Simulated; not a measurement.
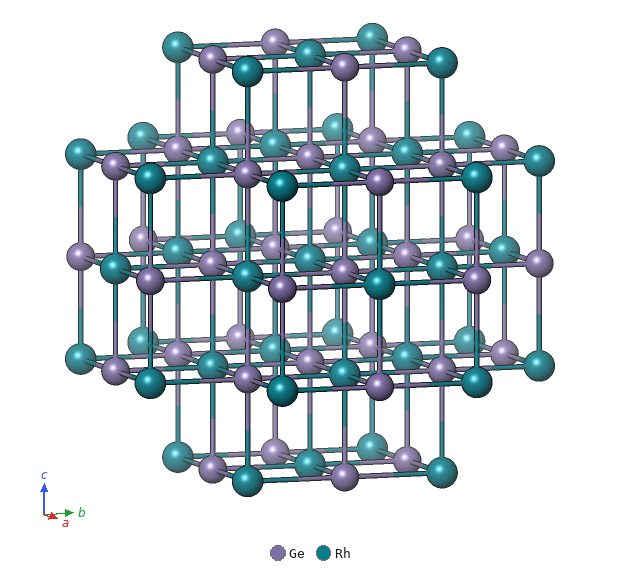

GeRh (space group Fm-3m, No. 225). Coordinates: the geometry relaxed with the program, DFT PBE, scalar-relativistic, plane waves, PAW; the starting structure was generated, so it need not be a known form of this composition.

Bonds are taken as Ge–Rh below 2.8 Å. The graph is simplified in the usual way: terminal and isolated atoms are pruned, two-connected atoms become edges.

Q: What kind of net remains, and which atoms are its nodes?

A: A uninodal 6-connected, three-periodic net: Ge and Rh are 6-connected nodes.

Q: Name the underlying net.

A: It is the pcu net, known from NaCl, ReO3 and the B-X framework of perovskite.

Q: Is the net interpenetrated?

A: It is a single net, without interpenetration.

Q: Give the point symbol of each node (shortest cycle at each angle).

A: Ge and Rh: 4^12.6^3.

Q: Give the first five terms of the coordination sequence (nodes one, two, three … edges away).

A: Ge and Rh: 6, 18, 38, 66, 102.

Timing: the PBE cell relaxation behind this (2 atoms in its input) needed 21 s of wall time on one thread of Arm Neoverse V1, with a peak memory of 0.41 GiB. The host was shared, and the program was a development build.
